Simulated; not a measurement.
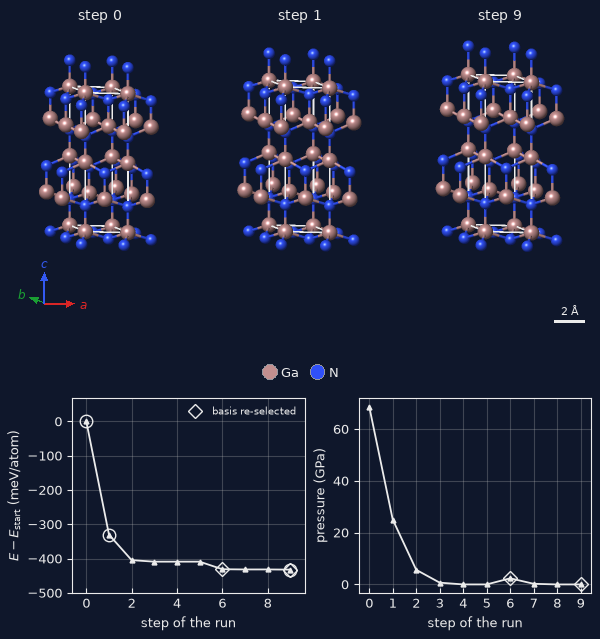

Frames of a relaxation of solid GaN (built on the 4H polytype type), marked on the history of the run. The picture is a ball-and-stick view of the cell of the calculation, seen slightly off an axis.

All numbers below come from DFT, PBE, plane waves, PAW. Set-up: plane-wave cutoff 420 eV; k-point mesh 12 × 12 × 4; occupations fermi dirac; smearing width 0.02 eV; no spin polarisation; cell and atoms relaxed; force threshold 0.005 eV/Å.

**What happens along the run?**

No atom moves by more than 0.005 Å relative to the cell. The volume changes by +26.8 %, with a = b 2.971 → 3.217 Å (+8.3 %), c 9.703 → 10.495 Å (+8.2 %). Among the contacts that change: Ga–N 1.819 → 1.973 Å. The space group stays P6_3mc (No. 186). Over 7 accepted moves (9 points after the start) the energy falls by 432 meV per atom. The largest force component goes from 0.048 to 0.00083 eV/Å. Pressure: 68.67 GPa at the start and 0.00 GPa at the end. At 2 points the geometry stayed and the basis and grid were re-selected for the new cell (energy shift of 22.1 meV per atom at most each time). Energy changes below include the shifts from bases selected anew. From step 0 to 1: volume +12.9 %, energy −330 meV per atom. From step 1 to 9: volume +12.4 %, energy −102 meV per atom.

| step | E − E(0), meV/atom | largest force component, eV/Å | pressure, GPa | volume, Å³/atom | note |
| --- | --- | --- | --- | --- | --- |
| 0 | 0.00 | 0.0483 | 68.67 | 9.271 |  |
| 1 | -330.06 | 0.0457 | 25.05 | 10.463 |  |
| 2 | -404.38 | 0.0218 | 5.64 | 11.296 |  |
| 3 | -408.82 | 0.0110 | 0.69 | 11.564 |  |
| 4 | -408.79 | 0.0125 | 0.00 | 11.603 |  |
| 5 | -408.79 | 0.0002 | 0.00 | 11.603 |  |
| 6 | -430.87 | 0.0003 | 2.37 | 11.603 | same geometry, new basis |
| 7 | -431.54 | 0.0010 | 0.25 | 11.742 |  |
| 8 | -431.49 | 0.0008 | 0.00 | 11.759 |  |
| 9 | -432.01 | 0.0008 | 0.00 | 11.759 | same geometry, new basis |

Timing: the PBE relaxation behind this (8 atoms in its input) took 68 s on 2 threads of AMD EPYC 7R13 (Zen 3), with a peak memory of 0.69 GiB. Command: `dft run input.yaml --threads 2 --pin off --max-ram 20275MiB --backend cpu --events-out ev --progress --plain --runs-dir out`. The host was shared, so the time is rough. The program was a development build.
